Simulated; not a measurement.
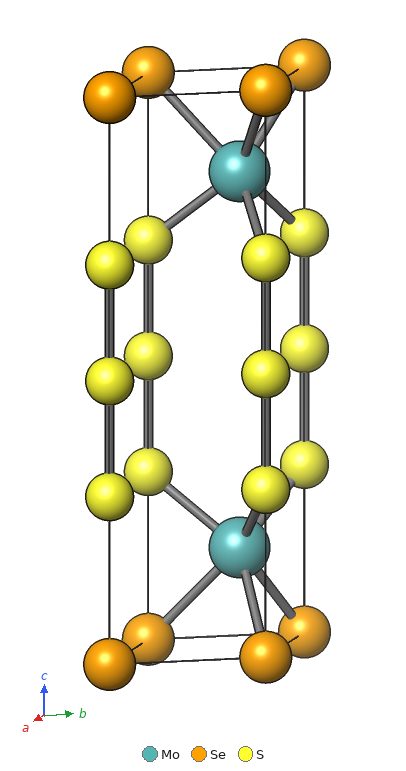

We look at a ball-and-stick model of the crystal slightly off an axis. The conventional unit cell is outlined; an atom on or near a face, edge or corner is repeated at each equivalent position. Cell: a = 3.25 Å, b = 3.25 Å, c = 11.48 Å, α = 90.00°, β = 90.00°, γ = 120.00°.

Provenance: a random cell made by a generator, so it need not be a real form of the compound. Earlier steps of the study may have refined or changed the cell and positions. A calculation with the program used it as input.

Question: Explain the picture.

Answer: The formula is Mo2SeS3. Its lattice is primitive hexagonal, its space group P-6m2 (No. 187). With Z = 1, the cell contains 2 Mo, 1 Se, 3 S. Mo bonds to three Se and three S in a distorted trigonal prismatic arrangement (about 2.7 Å to Se, 2.4 Å to S). Se bonds to six Mo in a distorted trigonal prismatic arrangement at about 2.7 Å. S takes two kinds of site: 1b with two S in a linear arrangement at about 2.3 Å; 2g with three Mo and one S (about 2.4 Å to Mo, 2.3 Å to S). Not all metal-metal contacts are counted. The bonds build a three-dimensional framework.

The numbers come from an electronic-structure code, DFT PBE, scalar-relativistic, plane waves, PAW, using an energy cutoff of 420 eV, k-points on a 12×12×4 grid, Gaussian smearing of 0.1 eV, no spin polarisation.

Question: Classify it as metallic or gapped, with the value.

Answer: A metal: bands cross the Fermi level.

Question: What net charge does each kind of atom have (Bader)?

Answer: Mo +0.95 e; Se -0.72 e; S -0.57 to -0.05 e.

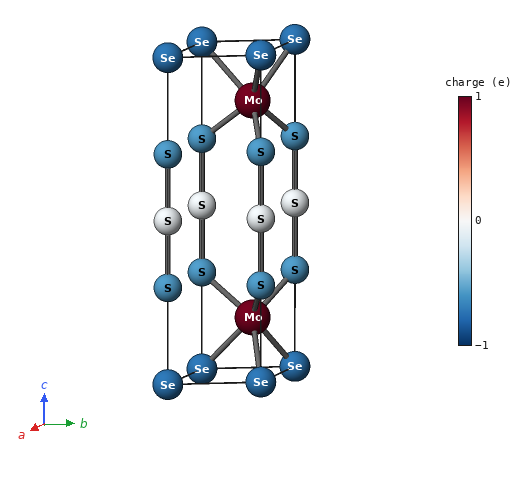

The atoms coloured by those charges. The run's cell of 6 atoms is drawn.

Question: Does this geometry sit at a stationary point of the energy?

Answer: Yes. All forces vanish to within 0.01 eV/Å. The pressure is 0.0 GPa, close to zero.

The PBE single point behind this (6 atoms in its input) took 3.8 min of wall time on one thread of Arm Neoverse N1, with a peak memory of 0.62 GiB. Command: `dft run input.yaml --threads 1 --pin off --max-ram 2560MiB --backend cpu --events-out ev --progress --plain --runs-dir out`. The host was shared with other jobs. The program was a development build.
